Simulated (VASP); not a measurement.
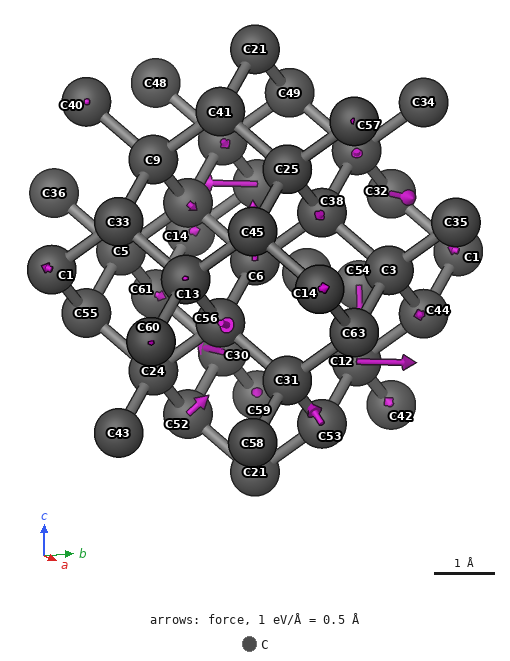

Starting geometry of a defect cell of composition C with the computed forces as purple arrows. Style: ball-and-stick. Shown: the atoms within 4.2 Å of the atom that moves most (axes of the cell of the calculation), slightly off an axis.

The run lets the atoms move in a fixed cell.

All numbers below come from Kohn-Sham DFT of a periodic cell, PBE, VASP PAW PBE potentials, recommended (VASP 6.6.1).

Input file:
```
SYSTEM = C
  ALGO = Normal
  EDIFF = 1E-6
  EDIFFG = -0.005
  ENCUT = 450
  GGA = PE
  IBRION = 2
  ISIF = 2
  ISMEAR = -1
  ISPIN = 2
  LASPH = .True.
  LCHARG = .False.
  LORBIT = 11
  LREAL = .False.
  LWAVE = .False.
  MAGMOM = 0.5 0.5 0.5 0.5 0.5 0.5 0.5 0.5 0.5 0.5 0.5 0.5 0.5 0.5 0.5 0.5 0.5 0.5 0.5 0.5 0.5 0.5 0.5 0.5 0.5 0.5 0.5 0.5 0.5 0.5 0.5 0.5 0.5 0.5 0.5 0.5 0.5 0.5 0.5 0.5 0.5 0.5 0.5 0.5 0.5 0.5 0.5 0.5 0.5 0.5 0.5 0.5 0.5 0.5 0.5 0.5 0.5 0.5 0.5 0.5 0.5 0.5 0.5
  NELECT = 253
  NELM = 100
  NSW = 40
  NUPDOWN = 3
  PREC = Accurate
  SIGMA = 0.05
```

Run as
```bash
cat potpaw_PBE.64/C/POTCAR > POTCAR
mpirun -np 1 vasp_std > vasp.out
```

Is this structure relaxed? If not, where do the atoms go?

Answer. It isn't relaxed: the largest force vector, on C atoms, is 2.11 eV/Å. The final displacements follow the starting forces only in part (cosine between the two patterns 0.80). The largest moves, 0.078 Å, are those of C atoms. The lattice vectors keep their values. Near-neighbour distances that change, for instance: C–C 1.547 → 1.512 Å, C–C 1.547 → 1.569 Å. Among the angles between lasting bonds that change: C–C–C 109.5° → 113.5°, C–C–C 109.5° → 111.6°. After 13 geometry steps the energy has fallen by 0.569 eV per cell of the calculation. Largest force component: 2.1 eV/Å at the start, 0.0029 eV/Å at the end. At step 1 the optimiser overshot: the energy rose above the start, and later steps came back. It ran on 1 thread of AMD EPYC 9R14 (Zen 4) (shared host).

Limits of the set-up: the periodic images lie only 7.1 Å apart, so the values are limited by the cell's size.

The PBE relaxation behind this (63 atoms in its input) took 63 min of wall time on one MPI rank of AMD EPYC 9R14 (Zen 4). The machine was shared with other jobs.
